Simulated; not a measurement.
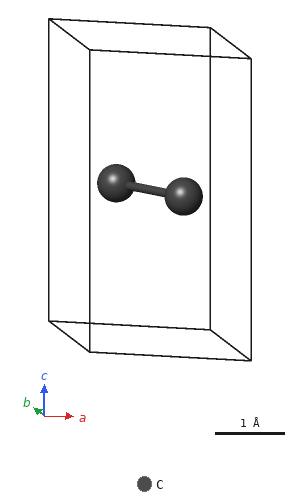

Normal modes of crystalline C (a generated structure), at the zone centre. The picture is a ball-and-stick view of the cell of the calculation, seen slightly off an axis.

These are results of DFT PBE, scalar-relativistic, plane waves, PAW, not measurements.

Input file:
```yaml
crystal:
  lattice:
    - [2.4665066355, 0.0, 0.0]
    - [-1.2332533178, 2.1360574049, 0.0]
    - [0.0, 0.0, 4.5221049811]
  atoms:
    - { symbol: C, position: [0.6666666667, 0.3333333333, 0.5] }
    - { symbol: C, position: [0.3333333333, 0.6666666667, 0.5] }
basis:
  ecutwfc: 420
kpoints:
  mp_grid: { grid: [24, 24, 12] }
hamiltonian:
  xc: pbe
scf:
  occupations: { method: fermi_dirac, width: 0.15 }
output:
  eigenvalues: true
phonons:
  method: dfpt
  eigenvectors: true
```

Launched with:
```bash
dft run input.yaml --threads 1 --pin off --max-ram 2560MiB --backend cpu --events-out ev --progress --plain --runs-dir out
```

The frequencies depend somewhat on the k-mesh and the smearing.

### Which optical modes does it have, at what frequencies, and is it stable there?

The calculation's cell holds 2 atoms, so there are 3 optical modes, in 2 levels. The optical modes span B₁g + E₂g. No level is unstable.

```csv
level,symmetry,frequency (cm⁻¹),activity
1,B₁g,872,silent
2,E₂g,1555,Raman-active
```

The modes drawn as arrows (one member of each degenerate set):

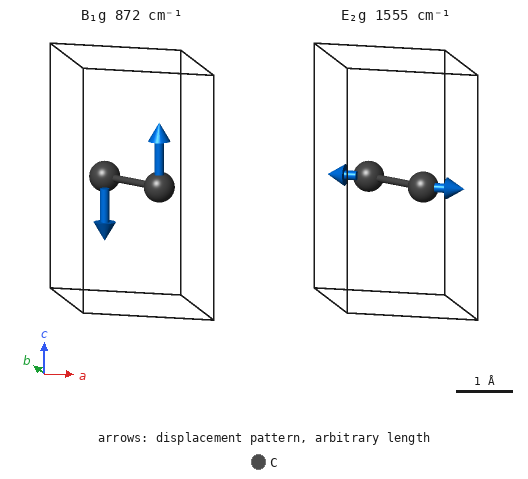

Limits of the set-up: without a dispersion correction the spacing of layers or molecules that only dispersion holds together is unreliable.

Timing: a run of the PBE phonon calculation behind this took 39 s of wall time on one thread of Arm Neoverse V2, with a peak memory of 0.8 GiB. The host was shared, so the time is rough. The program was a development build.
